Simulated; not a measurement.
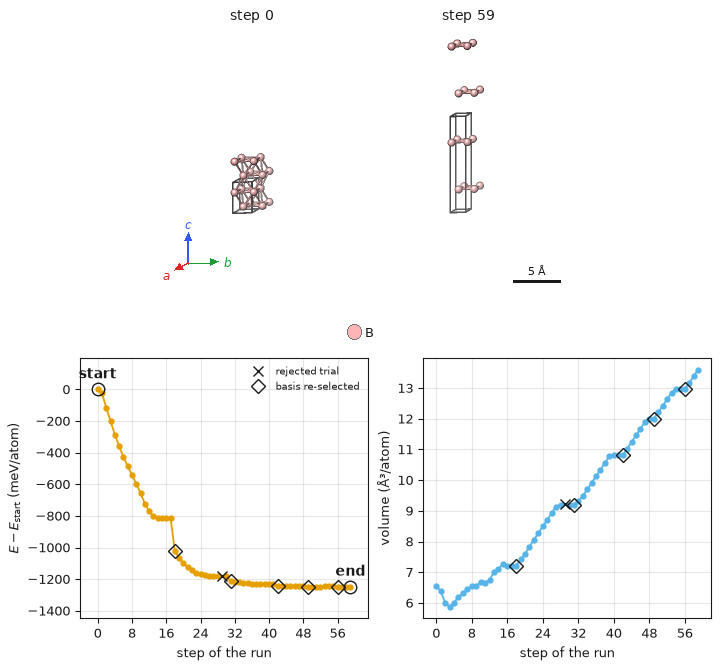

First and last geometry of a relaxation of crystalline B (a generated structure, set up in P6_3/mmc), with the history of the run. The picture is a ball-and-stick view of the cell of the calculation, repeated 2 × 2 × 2 with one cell outlined, seen slightly off an axis.

Phase: hcp.

Method: DFT, BLYP, plane waves (420 eV) with PAW, scalar-relativistic. Settings: plane-wave cutoff 420 eV; k-point mesh 17 × 17 × 9; occupations fermi dirac; smearing width 0.1 eV; no spin polarisation; cell and atoms relaxed; force threshold 0.01 eV/Å; at most 60 steps.

### What do the curves and the structures tell?

The relaxation stopped without meeting its thresholds, so the last structure isn't shown to be converged. No atom moves by more than 0.005 Å relative to the cell. The drawn cell changes as follows: a = b 2.101 → 1.717 Å (−18.3 %), c 3.430 → 10.654 Å (+210.6 %); the volume changes by +107.5 %. Near-neighbour distances that change, for instance: B–B 2.101 → 5.419 Å, B–B 2.101 → 1.717 Å. The space group stays P6_3/mmc (No. 194). After 53 accepted moves (59 points after the start) the energy has fallen by 1248 meV per atom. All forces vanish by symmetry, so only the cell relaxes. The pressure goes from −10.53 to 0.05 GPa. The line search rejected the trial step at point 29 of the run, counted from 0. The SCF was repeated 5 times at an unchanged geometry on a basis and grid sized afresh for the cell, which shifted the energy by 210 meV per atom at most.

```tsv
step	E − E(0), meV/atom	pressure, GPa	volume, Å³/atom	note
0	0.00	-10.53	6.554	
1	-25.22	-6.20	6.385	
2	-116.02	10.01	6.010	
3	-201.64	20.18	5.879	
4	-286.20	17.46	6.004	
5	-359.14	11.79	6.200	
6	-426.44	10.36	6.314	
7	-485.58	7.54	6.460	
8	-541.56	6.93	6.543	
9	-597.63	9.44	6.566	
10	-655.37	7.03	6.665	
13	-801.23	3.37	7.002	
15	-811.41	-1.61	7.252	
18	-1021.95	9.91	7.215	same geometry, new basis
20	-1099.50	8.16	7.596	
23	-1159.18	3.44	8.271	
25	-1176.78	1.75	8.707	
28	-1182.03	0.17	9.197	
31	-1212.81	1.65	9.204	same geometry, new basis
33	-1219.60	1.31	9.475	
36	-1229.38	0.70	10.127	
38	-1231.17	0.30	10.562	
41	-1230.55	-0.02	10.810	
44	-1242.68	0.25	11.242	
46	-1242.94	0.10	11.675	
49	-1246.84	0.04	11.997	same geometry, new basis
51	-1247.02	0.07	12.422	
54	-1246.13	0.02	12.973	
56	-1248.91	0.02	12.968	same geometry, new basis
59	-1248.39	0.05	13.601
```

Cost: the BLYP relaxation behind this (2 atoms in its input) lasted 34 s of wall time on 2 threads of Arm Neoverse V2. The host was shared, so the time is rough. The program was a development build.
